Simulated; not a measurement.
# Calculations on LaSi2Ir2

**1. Relaxation**

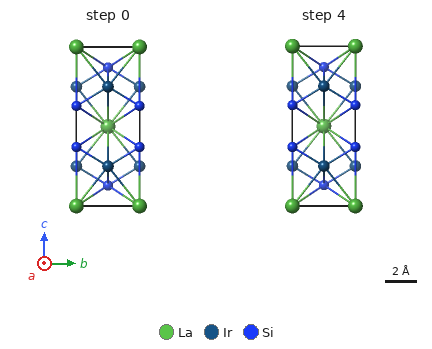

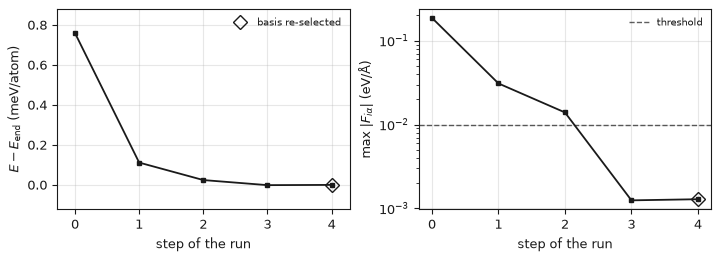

First and last geometry of a relaxation of a crystal of LaSi₂Ir₂ (built on the ThCr2Si2 type), with the history of the run. The picture is a ball-and-stick view of the conventional cell (2 times the calculation's cell), seen along the a axis. Lengths and directions refer to the drawn axes.

Case: volume × 1.040.

Level of theory: DFT PBE, scalar-relativistic, plane waves, PAW. Set-up: plane-wave cutoff 420 eV; k-point mesh 10 × 10 × 10; occupations gaussian; smearing width 0.05 eV; no spin polarisation; cell relaxed at fixed volume; force threshold 0.01 eV/Å; at most 40 steps.

> What do the curves and the structures tell?

It converged. The energy falls by 0.8 meV per atom in 3 accepted moves (4 points after the start). The largest force component goes from 0.19 to 0.0013 eV/Å. The pressure goes from −5.61 to −4.93 GPa. The SCF was repeated once at an unchanged geometry on a basis and grid sized afresh for the cell, which shifted the energy by less than 0.05 meV per atom at most. The largest moves relative to the cell, 0.017 Å, are those of Si atoms. Ir and La stay in place. The drawn cell changes at constant volume: a = b 4.187 → 4.176 Å (−0.2 %), c 10.551 → 10.604 Å (+0.5 %). Among the contacts that change: Ir–Si 2.451 → 2.441 Å, Ir–La 3.368 → 3.375 Å. The space group stays I4/mmm (No. 139).

```
step  E − E(0), meV/atom  largest force component, eV/Å  pressure, GPa                      note
   0                0.00                         0.1870          -5.61                          
   1               -0.65                         0.0309          -5.16                          
   2               -0.73                         0.0139          -4.89                          
   3               -0.76                         0.0012          -4.93                          
   4               -0.76                         0.0013          -4.93  same geometry, new basis
```

**2. Relaxation**

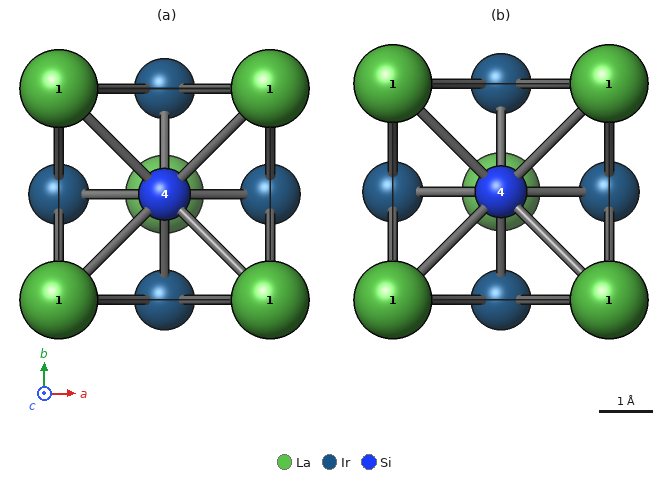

The structure of a crystal of LaSi$_{2}$Ir$_{2}$ (built on the ThCr2Si2 type) before (left) and after (right) a relaxation, at one scale.

A ball-and-stick model of the conventional cell (2 times the calculation's cell), seen along the c axis. Lengths and directions refer to the drawn axes.

Computed with DFT PBE, scalar-relativistic, plane waves, PAW.

Input file:
```yaml
crystal:
  lattice:
    - [-2.023115074, 2.023115074, 5.2981577928]
    - [2.023115074, -2.023115074, 5.2981577928]
    - [2.023115074, 2.023115074, -5.2981577928]
  atoms:
    - { symbol: La, position: [0.0, 0.0, 0.0] }
    - { symbol: Ir, position: [0.75, 0.25, 0.5] }
    - { symbol: Ir, position: [0.25, 0.75, 0.5] }
    - { symbol: Si, position: [0.374, 0.374, 0.0] }
    - { symbol: Si, position: [0.626, 0.626, 0.0] }
basis:
  ecutwfc: 420
  ecutrho_ratio: 4
kpoints:
  mp_grid: { grid: [10, 10, 10] }
hamiltonian:
  xc: pbe
scf:
  occupations: { method: gaussian, width: 0.05 }
output:
  forces: true
  stress: true
  eigenvalues: true
relax:
  f_tol: 0.01
  max_steps: 60
  cell: { stress_tol: 0.04 }
```

Launched with:
```bash
dft run input.yaml --threads 4 --pin off --max-ram 7168MiB --backend cpu --events-out ev --progress --plain --runs-dir out
```

### Summarise the run.

The largest moves relative to the cell, 0.017 Å, are those of Si4 and Si5. Si5 goes along +c. Ir and La stay in place. Cell: a = b 4.046 → 4.141 Å (+2.4 %), c 10.596 → 10.368 Å (−2.2 %). Volume +2.5 %. Near-neighbour distances that change, for instance: La1–Si4 3.963 → 3.861 Å, La1–Si4 (another image) 3.157 → 3.214 Å, Ir2–Si4 2.412 → 2.428 Å, La1–Ir2 3.333 → 3.318 Å. The space group stays I4/mmm (No. 139). The energy falls by 22.6 meV per atom in 4 accepted moves (6 points after the start). Largest force component: 0.33 eV/Å at the start, 0.0003 eV/Å at the end. The pressure goes from 4.81 to 0.01 GPa. The line search rejected the trial step at point 1 of the run, counted from 0. At 1 point the geometry stayed and the basis and grid were re-selected for the new cell (energy shift of 0.1 meV per atom at most each time).

**3. A change**

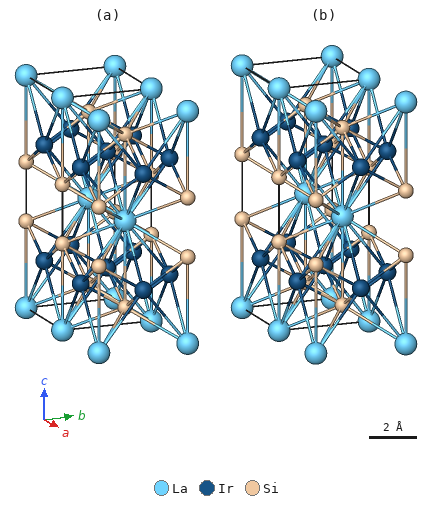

Left: crystalline LaSi₂Ir₂ (built on the ThCr2Si2 type). Right: the same structure after one change, at the same scale. The picture is a ball-and-stick view of the conventional cell (2 times the calculation's cell), repeated 2 × 1 × 1 with one cell outlined, seen slightly off an axis. Lengths and directions refer to the drawn axes.

These are results of DFT PBE, scalar-relativistic, plane waves, PAW, not measurements. Settings: plane-wave cutoff 420 eV; k-point mesh 10 × 10 × 10; occupations gaussian; smearing width 0.05 eV; no spin polarisation.

**Which change leads from the left to the right?**

The volume is changed by +7.0 %. The cell's shape and the atoms are relaxed at that volume.

**How do the computed properties respond?**

The drawn cell changes as follows: a = b 4.141 → 4.198 Å (+1.4 %), c 10.368 → 10.798 Å (+4.2 %); the volume changes by +7.0 %. The largest moves relative to the cell, 0.062 Å, are those of Si atoms. La and Ir stay in place. Near-neighbour distances before and after: Ir–La 3.318 → 3.419 Å, La–Si 3.861 → 3.959 Å, La–Si 3.214 → 3.299 Å, Ir–Si 2.428 → 2.448 Å. The space group stays I4/mmm (No. 139). Energy change: +32.7 meV per atom. The pressure goes from 0.0 to −7.7 GPa.

Wall times with 5 atoms in the input: PBE fixed-volume relaxation (2 runs), 59 to 63 s each; PBE cell relaxation, 83 s. They ran on 4 threads of AMD EPYC (Zen 3). The times give a sense of scale, and aren't a controlled comparison. The hosts were shared with other jobs. The program was a development build.
